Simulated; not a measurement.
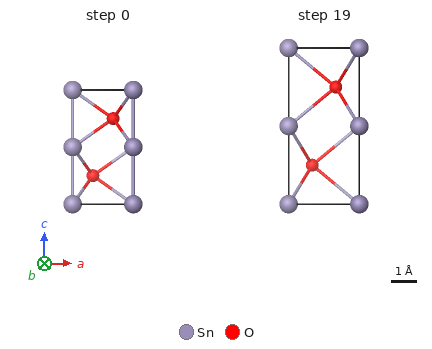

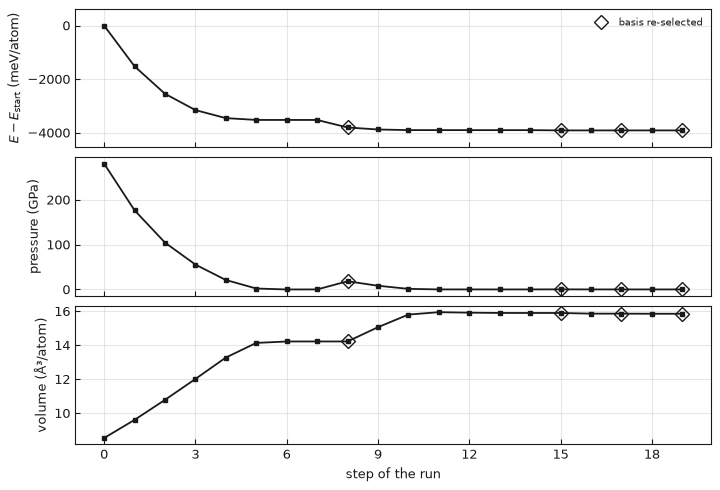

First and last geometry of a relaxation of solid SnO (built on the NiAs type), with the history of the run. Style: ball-and-stick. Shown: the cell of the calculation, along the b axis.

Level of theory: DFT, PBEsol, plane waves, PAW. (plane-wave cutoff 420 eV; k-point mesh 9 × 9 × 4; occupations fermi dirac; smearing width 0.03 eV; no spin polarisation; cell and atoms relaxed; force threshold 0.01 eV/Å; at most 120 steps)

> Read the history and describe the run.

It converged. The energy falls by 3913 meV per atom in 15 accepted moves (19 points after the start). All forces vanish by symmetry, so only the cell relaxes. Pressure: 280.71 GPa at the start and 0.00 GPa at the end. At 4 points the geometry stayed and the basis and grid were re-selected for the new cell (energy shift of 281 meV per atom at most each time). The atoms keep their places relative to the cell (all moves are under 0.005 Å). The volume changes by +85.7 %, with a = b 2.892 → 3.369 Å (+16.5 %), c 4.714 → 6.448 Å (+36.8 %). Some distances before and after: Sn–Sn 2.357 → 3.224 Å, O–Sn 2.044 → 2.526 Å. Near contacts open: Sn–Sn (2.36 → 3.22 Å). Bond angles that change, for instance: Sn–O–Sn 70.4° → 79.3°, O–Sn–O 89.9° → 96.4°, Sn–O–Sn 90.1° → 83.6°. The space group stays P6_3/mmc (No. 194). Cost: 16 s on 2 threads of AMD EPYC 7R13 Processor (Zen 3), on a shared host, peak memory 0.58 GiB.
